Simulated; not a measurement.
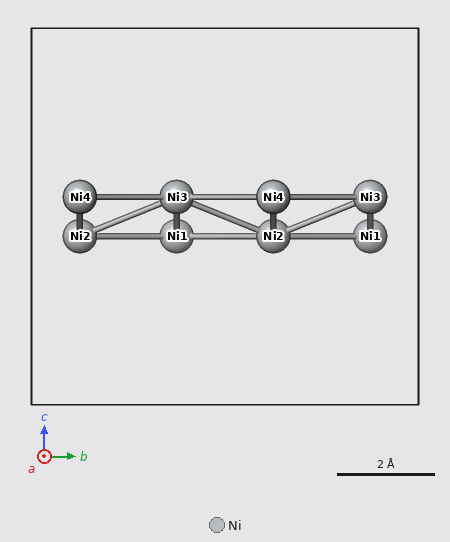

**Figure 1.** The structure as given in the input (ball-and-stick view of the 1 × 2 repeat of the cell, with the vacuum cut short, along the a axis; atoms are numbered from 1 in the order of the input). An atom can appear more than once, as a periodic image.

Geometry relaxation of Ni

The run: geometry relaxation of Ni (slab, 4 atoms in the cell). Method and program: DFT, PBEsol, all-electron LAPW, scalar-relativistic, spin-polarised.

It belongs to a series of runs on one base structure; here: atoms relaxed, LAPW. Figures and captions count atoms from 1; the log counts them from 0 in places.

Input file:
```yaml
crystal:
  lattice:
    - [4.2368467844, 0.0, 0.0]
    - [0.0, 4.0185732436, 0.0]
    - [0.0, 0.0, 17.2231]
  atoms:
    - { symbol: Ni, position: [0.1036279752, 0.75, 0.4763781955], spin: 1.0 }
    - { symbol: Ni, position: [0.3963720248, 0.25, 0.4763781955], spin: 1.0 }
    - { symbol: Ni, position: [0.6036274253, 0.75, 0.5236218045], spin: 1.0 }
    - { symbol: Ni, position: [0.8963725747, 0.25, 0.5236218045], spin: 1.0 }
magnetization:
  spin_polarized: true
kpoints:
  mp_grid: { grid: [10, 10, 1] }
scf:
  occupations: { method: fermi_dirac, width: 0.05 }
hamiltonian:
  xc: pbesol
  pseudopotentials: { kind: all_electron, lapw: { basis_error: 0.001 } }
output:
  forces: true
  stress: true
  eigenvalues: true
relax:
  f_tol: 0.01
  max_steps: 12
efield:
  axis: 3
  amplitude: 0
  dipole_correction: true
```

Machine: 2 threads of Arm Neoverse V1, 24 GiB of memory available, shared host.

Launch command:
```bash
dft run input.yaml --threads 2 --pin off --max-ram 6144MiB --backend cpu --events-out ev --progress --plain --runs-dir out
```

Output:
```
The last accepted step is kept in [file] (removed where the run ends without a failure and the disk answers)
LAPW: plane waves up to 10.408 Å⁻¹, error target 1.0e-3 eV per atom; small_component_spin mean_spin; Ni in spheres of 1.101 Å, 18 of its electrons in bands, Dirac shells [] (how accurate: hamiltonian.pseudopotentials.lapw.basis_error, Limitations)
Engine: dft, aarch64-unknown-linux-gnu
Pseudopotentials: kind: all_electron
Pseudopotential: Ni, LAPW, valence charge 18, lapw/all_electron/scalar/gaussian/Ni, Koelling and Harmon's equation, gaussian nucleus
Functional definition: PBEsol
  exchange = pbesol_x
  correlation = pbesol_c
Crystal: 4 atoms, lattice volume = 293.242 Å³
Basis set: ecut = 412.7523985954963 eV, 5599 PW (Γ), exchange–correlation at level 2
Bands: 46, of which v1, the nominal top of the filled ones, is band 36 counted from 1 (35 counted from 0)
Symmetry: 4 space group operations
k-points: 36 of 100
Non-local potential: Ni, projectors of the file, none
Initial density: superposition of atomic densities (neutral atoms: chi_scale 0, normalization atom)
Starting moments: Σ|m| = 4 μB on 4 of 4 sites
Initial wavefunctions: plane waves of lowest kinetic energy (no species holds an atomic orbital)
Functional: x = pbesol(κ = 0.804, μ = 0.12345679012345678), c = pbesol(β = 0.046)
iter 1 solved again at ethr=6.72e-3 eV; its pass at ethr=1.00e-1 eV (dr2=4.83e0 eV) is discarded
SCF iter   1: F=—  HF=-165388.429238 eV  |F-HF|=—  |Δ(HF+E_count)|=         —  Δρ=1.38e-2 (↑8.78e-3 ↓1.38e-2)  dr2=4.85e0  dr2_m=4.25e-2  M=3.150 μB ∫|m|=3.340 μB  β_m=1.00  ethr=6.72e-3  p=-0.000 e·Å  D=-4.66e-14 V/Å  ΔV_dip=0.00 eV  dr2_dipole=1.19e-10  V_vac-E_F(+/−)=8.22/8.22 eV  ⟨swp⟩=2.1  Hψ=22749  notcnv=0
Mixer restart at iter 1: flushing history
efield: sawtooth ramp at fractional position 0.9500 (placed from the atoms, in the widest stretch of the axis that holds none; the zero of the levels goes with the place), width 0.1000; the density the first Hamiltonian is built on has a dipole p = -0.000 e·Å; the dipole correction subtracts the counter field D = -4.77e-14 V/Å, which shifts the + side's vacuum level by +0.00 eV against the − side's; the planar-averaged density in the ramp window peaks in size at 2.1e-7 e/Å³
preconditioner: auto → LDOS  [metal: Δε(μ)=0.008 eV  Ē_g=7.291 eV  σ=0.050 eV  W_gap=0.04  n_scr=50 (ndim 8)  ℏωp=13.7 eV  f_vac=0.733  D(μ)=11.25/eV (n_scr^D=94)]
spin=Collinear: LDOS preconditioning applied to the charge; magnetization (m = ρ↑ − ρ↓) channel mixes plain (no charge-response kernel on spin).
SCF iter   2: F=—  HF=-165387.574381 eV  |F-HF|=—  |Δ(HF+E_count)|=   8.55e-1  Δρ=8.16e-3 (↑7.35e-3 ↓8.16e-3)  dr2=2.41e0  dr2_m=1.12e-3  M=3.014 μB ∫|m|=3.331 μB  β_m=0.49  ethr=6.72e-3  p=0.000 e·Å  D=3.47e-6 V/Å  ΔV_dip=-0.00 eV  dr2_dipole=1.36e-11  V_vac-E_F(+/−)=7.24/7.24 eV  ⟨swp⟩=2.2  Hψ=9954  notcnv=0
density mixer auto → msr1: a metal under ldos (density of states about μ 3.06 of a free-electron gas's, 50 screened modes)
iter 3 solved again at ethr=1.90e-4 eV; its pass at ethr=3.35e-3 eV (dr2=1.37e-1 eV) is discarded
SCF iter   3: F=—  HF=-165387.045131 eV  |F-HF|=—  |Δ(HF+E_count)|=   5.29e-1  Δρ=4.81e-3 (↑4.81e-3 ↓3.02e-3)  dr2=1.35e-1  dr2_m=1.89e-2  M=2.869 μB ∫|m|=3.364 μB  β_m=0.74  ethr=1.90e-4  p=0.000 e·Å  D=6.48e-6 V/Å  ΔV_dip=-0.00 eV  dr2_dipole=1.17e-10  V_vac-E_F(+/−)=5.41/5.41 eV  ⟨swp⟩=2.1  Hψ=17577  notcnv=0
SCF iter   4: F=—  HF=-165387.187787 eV  |F-HF|=—  |Δ(HF+E_count)|=         —  Δρ=8.47e-4 (↑8.47e-4 ↓7.28e-4)  dr2=2.21e-2  dr2_m=7.57e-5  M=2.963 μB ∫|m|=3.414 μB  β_m=0.74  ethr=1.87e-4  p=0.000 e·Å  D=2.66e-6 V/Å  ΔV_dip=-0.00 eV  dr2_dipole=2.05e-10  V_vac-E_F(+/−)=5.08/5.08 eV  ⟨swp⟩=3.0  Hψ=10300  notcnv=0
the basis was enlarged: its passes take 1.5 MiB over the memory plan, 2 of 2 planned eigensolver slots
SCF iter   5: F=—  HF=-165387.189028 eV  |F-HF|=—  |Δ(HF+E_count)|=   1.24e-3  Δρ=2.47e-4 (↑1.88e-4 ↓2.47e-4)  dr2=3.13e-4  dr2_m=2.81e-5  M=2.948 μB ∫|m|=3.416 μB  β_m=0.67  ethr=3.07e-5  p=-0.000 e·Å  D=-1.93e-6 V/Å  ΔV_dip=0.00 eV  dr2_dipole=2.27e-10  V_vac-E_F(+/−)=4.90/4.90 eV  ⟨swp⟩=3.0  Hψ=10403  notcnv=0
SCF iter   6: F=—  HF=-165387.188909 eV  |F-HF|=—  |Δ(HF+E_count)|=   1.20e-4  Δρ=1.08e-4 (↑1.08e-4 ↓9.05e-5)  dr2=7.91e-5  dr2_m=7.16e-6  M=2.951 μB ∫|m|=3.422 μB  β_m=0.83  ethr=4.35e-7  p=0.000 e·Å  D=2.24e-7 V/Å  ΔV_dip=-0.00 eV  dr2_dipole=6.17e-13  V_vac-E_F(+/−)=4.89/4.89 eV  ⟨swp⟩=3.0  Hψ=10717  notcnv=0
SCF iter   7: F=—  HF=-165387.189106 eV  |F-HF|=—  |Δ(HF+E_count)|=   1.98e-4  Δρ=1.74e-5 (↑1.50e-5 ↓1.74e-5)  dr2=9.08e-7  dr2_m=4.14e-7  M=2.949 μB ∫|m|=3.424 μB  β_m=0.88  ethr=1.10e-7  p=0.000 e·Å  D=1.27e-7 V/Å  ΔV_dip=-0.00 eV  dr2_dipole=3.89e-17  V_vac-E_F(+/−)=4.89/4.89 eV  ⟨swp⟩=3.0  Hψ=10264  notcnv=0
SCF iter   8: F=—  HF=-165387.189109 eV  |F-HF|=—  |Δ(HF+E_count)|=   2.65e-6  Δρ=3.81e-6 (↑3.28e-6 ↓3.81e-6)  dr2=5.13e-8  dr2_m=2.35e-8  M=2.948 μB ∫|m|=3.425 μB  β_m=0.86  ethr=1.26e-9  p=-0.000 e·Å  D=-1.03e-7 V/Å  ΔV_dip=0.00 eV  dr2_dipole=1.46e-12  V_vac-E_F(+/−)=4.89/4.89 eV  ⟨swp⟩=3.0  Hψ=10589  notcnv=0
iter 9 did not close the SCF: its close was put off until two iterations running show no level that it waits for move by more than its bar (scf_convergence_deferred on its scf_iter line)
SCF iter   9: F=-165387.189109 eV  HF=-165387.189109 eV  |F-HF|=3.90e-9  |Δ(HF+E_count)|=   1.47e-7  Δρ=1.72e-6 (↑9.20e-7 ↓1.72e-6)  dr2=8.29e-9  dr2_m=3.65e-9  M=2.948 μB ∫|m|=3.425 μB  β_m=0.93  ethr=7.12e-11  p=0.000 e·Å  D=1.62e-7 V/Å  ΔV_dip=-0.00 eV  dr2_dipole=1.05e-14  V_vac-E_F(+/−)=4.89/4.89 eV  ⟨swp⟩=3.0  Hψ=10627  notcnv=0
SCF iter  10: F=-165387.189109 eV  HF=-165387.189109 eV  |F-HF|=2.91e-11  |Δ(HF+E_count)|=   2.86e-8  Δρ=4.61e-7 (↑2.23e-7 ↓4.61e-7)  dr2=1.20e-9  dr2_m=1.55e-10  M=2.948 μB ∫|m|=3.425 μB  ethr=1.15e-11  p=-0.000 e·Å  D=-2.02e-7 V/Å  ΔV_dip=0.00 eV  dr2_dipole=4.56e-12  V_vac-E_F(+/−)=4.89/4.89 eV  ⟨swp⟩=3.0  Hψ=10847  notcnv=0
SCF 1 converged in 10 iterations: F = -165387.189109 eV  dr2 = 1.20e-9
relax step   1: F+E_penalty+E_count = -165387.18910889 eV  Δ(F+E_penalty+E_count) = +0.000e0 eV  max|allowed force component| = 1.155e-2 eV/Å  Δτ_max = 0.0000 Å  (10 SCF iters, dr2 threshold 2.50e-6 eV, accepted)
Initial density: handed on by an earlier stage of this run
Starting moments: Σ|m| = 4 μB on 4 of 4 sites; this step starts from the density that it was given
Initial wavefunctions: those handed on with the density
iter 1 solved again at ethr=5.32e-8 eV; its pass at ethr=1.00e-1 eV (dr2=3.83e-5 eV) is discarded
SCF iter   1: F=—  HF=-165387.189153 eV  |F-HF|=—  |Δ(HF+E_count)|=         —  Δρ=7.94e-6 (↑4.44e-6 ↓7.94e-6)  dr2=3.07e-7  dr2_m=1.66e-8  M=2.949 μB ∫|m|=3.425 μB  β_m=1.00  ethr=5.32e-8  p=-0.000 e·Å  D=-1.70e-7 V/Å  ΔV_dip=0.00 eV  dr2_dipole=2.18e-12  V_vac-E_F(+/−)=4.89/4.89 eV  ⟨swp⟩=4.0  Hψ=17220  notcnv=0
efield: sawtooth ramp at fractional position 0.9500 (handed on by an earlier solve), width 0.1000; the density the first Hamiltonian is built on has a dipole p = -0.000 e·Å; the dipole correction subtracts the counter field D = -1.70e-7 V/Å, which shifts the + side's vacuum level by +0.00 eV against the − side's; the planar-averaged density in the ramp window peaks in size at 3.8e-8 e/Å³
preconditioner: auto → LDOS  [metal: Δε(μ)=0.017 eV  Ē_g=6.061 eV  σ=0.050 eV  W_gap=0.08  n_scr=10 (ndim 8)  ℏωp=13.7 eV  f_vac=0.756  D(μ)=7.89/eV (n_scr^D=60)]
spin=Collinear: LDOS preconditioning applied to the charge; magnetization (m = ρ↑ − ρ↓) channel mixes plain (no charge-response kernel on spin).
SCF iter   2: F=—  HF=-165387.189153 eV  |F-HF|=—  |Δ(HF+E_count)|=   2.17e-7  Δρ=4.62e-6 (↑4.00e-6 ↓4.62e-6)  dr2=1.55e-7  dr2_m=1.26e-9  M=2.949 μB ∫|m|=3.425 μB  β_m=0.42  ethr=4.26e-10  p=-0.000 e·Å  D=-3.31e-8 V/Å  ΔV_dip=0.00 eV  dr2_dipole=2.19e-13  V_vac-E_F(+/−)=4.89/4.89 eV  ⟨swp⟩=3.0  Hψ=10860  notcnv=0
density mixer auto → msr1: a metal under ldos (density of states about μ 3.12 of a free-electron gas's, 50 screened modes)
SCF iter   3: F=—  HF=-165387.189154 eV  |F-HF|=—  |Δ(HF+E_count)|=   3.22e-7  Δρ=2.51e-6 (↑2.51e-6 ↓2.25e-6)  dr2=4.89e-8  dr2_m=3.65e-9  M=2.949 μB ∫|m|=3.425 μB  β_m=0.71  ethr=2.15e-10  p=0.000 e·Å  D=3.94e-8 V/Å  ΔV_dip=-0.00 eV  dr2_dipole=3.85e-15  V_vac-E_F(+/−)=4.89/4.89 eV  ⟨swp⟩=3.0  Hψ=10027  notcnv=0
SCF iter   4: F=—  HF=-165387.189154 eV  |F-HF|=—  |Δ(HF+E_count)|=   2.74e-7  Δρ=1.19e-6 (↑6.39e-7 ↓1.19e-6)  dr2=1.15e-8  dr2_m=4.49e-10  M=2.949 μB ∫|m|=3.425 μB  β_m=0.86  ethr=6.79e-11  p=0.000 e·Å  D=3.65e-8 V/Å  ΔV_dip=-0.00 eV  dr2_dipole=2.77e-15  V_vac-E_F(+/−)=4.89/4.89 eV  ⟨swp⟩=3.0  Hψ=10639  notcnv=0
SCF iter   5: F=—  HF=-165387.189154 eV  |F-HF|=—  |Δ(HF+E_count)|=   7.83e-8  Δρ=5.92e-7 (↑2.57e-7 ↓5.92e-7)  dr2=2.51e-9  dr2_m=1.33e-10  M=2.949 μB ∫|m|=3.425 μB  β_m=0.93  ethr=1.60e-11  p=0.000 e·Å  D=1.60e-8 V/Å  ΔV_dip=-0.00 eV  dr2_dipole=1.81e-14  V_vac-E_F(+/−)=4.89/4.89 eV  ⟨swp⟩=3.0  Hψ=10623  notcnv=0
SCF iter   6: F=-165387.189154 eV  HF=-165387.189154 eV  |F-HF|=1.34e-9  |Δ(HF+E_count)|=   2.35e-8  Δρ=2.92e-7 (↑1.23e-7 ↓2.92e-7)  dr2=5.51e-10  dr2_m=3.94e-11  M=2.949 μB ∫|m|=3.425 μB  ethr=3.62e-12 (applied; sched 3.49e-12)  p=0.000 e·Å  D=3.63e-8 V/Å  ΔV_dip=-0.00 eV  dr2_dipole=4.00e-17  V_vac-E_F(+/−)=4.89/4.89 eV  ⟨swp⟩=3.0  Hψ=10873  notcnv=0
SCF 2 converged in 6 iterations: F = -165387.189154 eV  dr2 = 5.51e-10
relax step   2: F+E_penalty+E_count = -165387.18915407 eV  Δ(F+E_penalty+E_count) = -4.519e-5 eV  max|allowed force component| = 9.980e-3 eV/Å  Δτ_max = 0.0008 Å  (6 SCF iters, accepted)
```

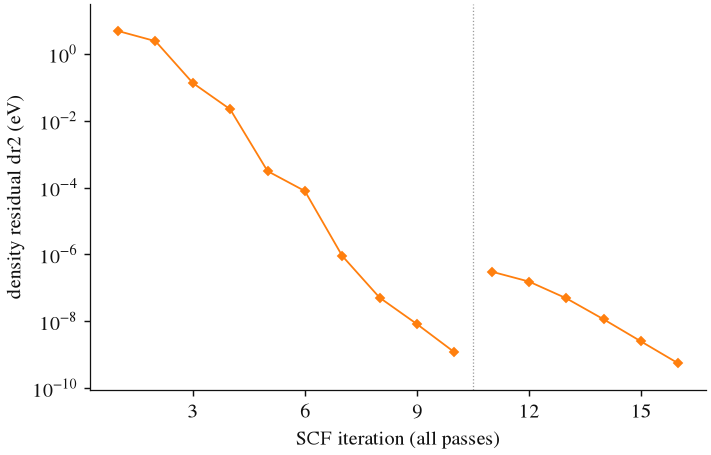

**Figure 2.** Convergence of the self-consistent field: density residual dr2 against the SCF iteration. The dotted lines part the SCF passes of the relaxation: geometry steps, rejected trials and re-solves on a re-selected basis. The passes take 10 and 6 iterations.

```
SCF converged after 6 iterations
Magnetization: 2.9489 μB (37.4744 up, 34.5256 down)
Absolute magnetization: 3.4254 μB (∫|ρ↑−ρ↓|)
Spin contamination: 0.0622 ħ² per cell (⟨S²⟩ above its minimum at these occupations)
Per-site moments (μB) at R_I (Å): [(0.7894160598987039, 1.1006171871579016), (0.7894160598987039, 1.1006171871579016), (0.7894162665320898, 1.1006171871579016), (0.7894162665320898, 1.1006171871579016)]
Free energy (F): -165387.189154 eV
Harris-Foulkes:  -165387.189154 eV  (|F-HF|=1.34e-9)
Internal energy: -165387.123999 eV  (E = F + TS)
E sigma→0 (E₀):  -165387.156576 eV
Entropy (-TS):   -0.065155 eV (-16.289 meV/atom)
Fermi energy:    -1.433433 eV
Dipole field:    D = 0.000000 V/Å  (p = 0.000000 e·Å, saw-weighted, corrected)
Work function:   Φ+ = 4.8933 eV   Φ− = 4.8933 eV
Levels:          The Fermi level and band energies are counted from a zero that moves with the ramp; work functions are not
--- Per-component energies (eV) ---
  E_band       = -2520.522597
  E_kinetic    = 168016.456918
  E_xc         = -6776.454504
  E_efield     = 0.000000  (sawtooth field / dipole correction)
  E_electrostatic = -326627.126413  (all electrons and nuclei)
  E_smearing   = -0.065155  (= −TS)
  E_closure    = 0.000000  (closes the sum)
  E_atoms      = -165361.381777  (free atoms, spherical and without spin; not in F)
  Σ components = -165387.189154   (vs F -165387.189154, Δ=0.00e0)
  Basis errors (estimates in eV, not in F): energy 4.8e-4 per atom: plane waves 4.3e-4 (2.6e-4 summed), levels above the bands 1.1e-65, relativity 5.2e-8, radial functions 4.5e-5, core shells 1.1e-8; eigenvalues (radial functions only) 1.8e-7; not estimated: angular momenta, meshes, grids; target (lapw.basis_error) 1.0e-3; muffin-tin radii Ni 1.101 Å
--- Forces (eV/Å), atoms counted from 1 ---
  atom   1  Ni     0.00994357     0.00000000     0.00647738
  atom   2  Ni    -0.00994357     0.00000000     0.00647738
  atom   3  Ni     0.00997970     0.00000000    -0.00647740
  atom   4  Ni    -0.00997970     0.00000000    -0.00647740
  max |Σ_I F_I| component: 3.86e-8 eV/Å
--- Stress (GPa, compression-positive) ---
       -0.341243       0.000000      -0.000000
        0.000000      -0.755549       0.000000
       -0.000000       0.000000      -0.005701
  P = ⅓ Tr σ = -0.3675 GPa (-3.675 kbar)
--- Band table (eV; the first three rows and the last of 72) ---
  k-point 0 ↑: bands = ["-104.6336", "-104.5850", "-104.5731", "-104.5704", "-65.4672", "-65.4427", "-65.4122", "-65.2407", "-65.2303", "-65.2244", "-65.1689", "-65.1135", "-64.8271", "-64.8144", "-64.8064", "-64.7980", "-7.9208", "-5.4430", "-5.1462", "-4.3877", "-4.3308", "-4.2086", "-4.1117", "-4.0826", "-3.7868", "-3.6481", "-3.2718", "-3.2475", "-3.1329", "-3.0409", "-2.9867", "-2.8920", "-2.6002", "-2.4484", "-2.4421", "-2.3081", "-1.6504", "-1.3395", "1.2168", "2.2898", "2.7156", "3.1051", "3.7125", "3.8238", "5.7603", "5.8584"]
  k-point 1 ↑: bands = ["-104.6324", "-104.5862", "-104.5730", "-104.5705", "-65.4699", "-65.4469", "-65.4052", "-65.2371", "-65.2288", "-65.2213", "-65.1704", "-65.1214", "-64.8261", "-64.8138", "-64.8067", "-64.7982", "-7.8192", "-5.4205", "-5.2426", "-4.6099", "-4.3007", "-4.1010", "-4.0762", "-3.9900", "-3.7407", "-3.6761", "-3.3533", "-3.3252", "-3.1612", "-3.0001", "-2.9676", "-2.7610", "-2.4780", "-2.4402", "-2.4352", "-2.3529", "-1.7123", "-1.2102", "0.6324", "2.3017", "2.8030", "3.1010", "3.8067", "3.9153", "5.8519", "5.9519"]
  k-point 2 ↑: bands = ["-104.6290", "-104.5897", "-104.5728", "-104.5706", "-65.4765", "-65.4574", "-65.3849", "-65.2279", "-65.2244", "-65.2139", "-65.1746", "-65.1438", "-64.8237", "-64.8122", "-64.8077", "-64.7990", "-7.5196", "-5.4116", "-5.3620", "-4.9392", "-4.1967", "-4.1000", "-4.0657", "-3.8289", "-3.7257", "-3.5832", "-3.5537", "-3.3700", "-3.1574", "-2.9810", "-2.9167", "-2.5630", "-2.4391", "-2.4124", "-2.3989", "-2.1796", "-1.8866", "-0.8695", "-0.5170", "2.3462", "3.0656", "3.0796", "4.0890", "4.1899", "5.1519", "6.1255"]
  k-point 35 ↓: bands = ["-103.6224", "-103.6224", "-103.6224", "-103.6224", "-64.3832", "-64.3832", "-64.3832", "-64.3832", "-64.2332", "-64.2332", "-64.2332", "-64.2332", "-63.9451", "-63.9451", "-63.9451", "-63.9451", "-4.8628", "-4.8628", "-4.8628", "-4.8628", "-3.8763", "-3.8763", "-3.8763", "-3.8763", "-2.8734", "-2.8734", "-2.8734", "-2.8734", "-1.8841", "-1.8841", "-1.8841", "-1.8841", "-1.1886", "-1.1886", "-1.1886", "-1.1886", "-0.7193", "-0.7193", "-0.7193", "-0.7193", "3.5707", "3.5707", "3.5707", "3.5707", "7.0774", "7.0774"]
--- Relaxed structure (2 steps of the walk, 2 accepted, 0 SCFs on fresh bases) ---
  F+E_penalty+E_count = -165387.18915407 eV   max|allowed force component| = 9.980e-3 eV/Å
  atoms:
    - { symbol: Ni, position: [0.10376799979794102, 0.75, 0.47641332143420667] }
    - { symbol: Ni, position: [0.396232000202059, 0.25, 0.47641332143420667] }
    - { symbol: Ni, position: [0.6037676115787544, 0.75, 0.5235866785657933] }
    - { symbol: Ni, position: [0.8962323884212456, 0.25, 0.5235866785657933] }
```

Trajectory as extended XYZ (Å, eV, eV/Å), 2 frames, from step=1 to step=2:
```
4
Lattice="4.2368 0.0000 0.0000 0.0000 4.0186 0.0000 0.0000 0.0000 17.2231" Properties=species:S:1:pos:R:3:forces:R:3 step=1 energy=-165387.18911
Ni    0.4391    3.0139    8.2047    0.0115   0.0000   0.0098
Ni    1.6794    1.0046    8.2047   -0.0115   0.0000   0.0098
Ni    2.5575    3.0139    9.0184    0.0116   0.0000  -0.0098
Ni    3.7978    1.0046    9.0184   -0.0116   0.0000  -0.0098
4
Lattice="4.2368 0.0000 0.0000 0.0000 4.0186 0.0000 0.0000 0.0000 17.2231" Properties=species:S:1:pos:R:3:forces:R:3 step=2 energy=-165387.18915
Ni    0.4396    3.0139    8.2053    0.0099   0.0000   0.0065
Ni    1.6788    1.0046    8.2053   -0.0099   0.0000   0.0065
Ni    2.5581    3.0139    9.0178    0.0100   0.0000  -0.0065
Ni    3.7972    1.0046    9.0178   -0.0100   0.0000  -0.0065
```

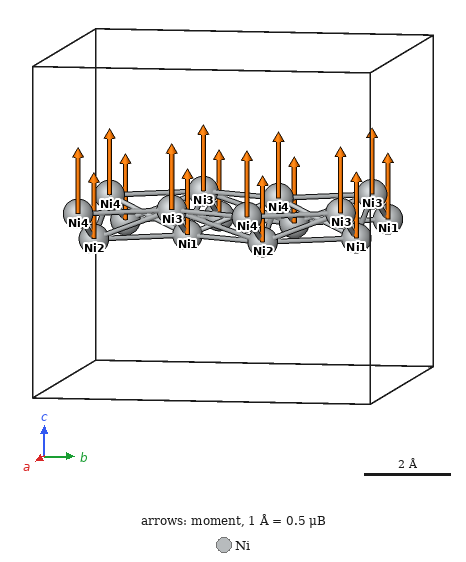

**Figure 3.** Magnetic moments of the sites as orange arrows (ball-and-stick view of the 2 × 2 repeat of the cell, with the vacuum cut short, seen slightly off an axis; atoms are numbered from 1 in the order of the input); small moments hardly show. The run is collinear, so the axis drawn is arbitrary. Site moments: all 4 Ni atoms (0.79 μB). They are counted near the atoms and needn't add up to the moment of the cell.

Summary:

```json
{"quantity": "outcome", "value": "converged"}
{"quantity": "electrons in bands", "value": "72"}
{"quantity": "free energy", "value": "−165387.1892 eV"}
{"quantity": "Fermi energy", "value": "−1.433 eV"}
{"quantity": "net moment of the cell", "value": "2.95 μB"}
{"quantity": "integrated absolute moment", "value": "3.43 μB"}
{"quantity": "final volume", "value": "293.24 Å³"}
{"quantity": "largest force (length of the vector) at the end", "value": "0.012 eV/Å"}
{"quantity": "wall time", "value": "14 min (CPU time 28 min)"}
{"quantity": "peak memory", "value": "5.1 GiB"}
```
